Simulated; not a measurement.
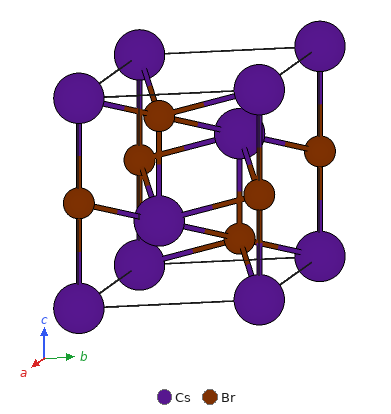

The figure gives a ball-and-stick picture of the atoms, viewed slightly off an axis. The outline marks the conventional unit cell.

CsBr, space group R-3m (No. 166), a = 6.109 Å, b = 6.109 Å, c = 7.220 Å, α = 90.00°, β = 90.00°, γ = 120.00°. Origin of the cell: a structure type filled with these elements by a generator (whether the compound takes this form wasn't checked). The cell was then strained or its atoms displaced on purpose. It was run through an electronic-structure code as a DFT input.

This one geometry was computed with an electronic-structure code (DFT, plane waves, PAW) at three levels of theory: PBE, r2SCAN and HSE06. It was relaxed with r2SCAN and then strained.

How does the band gap change with the level of theory?

PBE: a gap of 4.56 eV, direct; r2SCAN: a gap of 5.33 eV, direct; HSE06: a gap of 5.74 eV, direct.

Collect the results in a table.

| level | cutoff (eV) | k-mesh of the run's cell | gap (eV) | pressure (GPa) |
| --- | --- | --- | --- | --- |
| PBE | 420 | 6×6×6 | 4.56 | 1.3 |
| r2SCAN | 500 | 6×6×6 | 5.33 | 0.7 |
| HSE06 | 420 | 4×4×4 | 5.74 | 1.0 |

Gaps are taken on the k-mesh, the band path or extra points of each run.

Wall times with 2 atoms in the input: PBE single point, 1.6 s; r2SCAN single point, 3 s; HSE06 single point, 35 s. They ran on 4 threads (processor not recorded). The times give a sense of scale, and aren't a controlled comparison. The program was a development build.
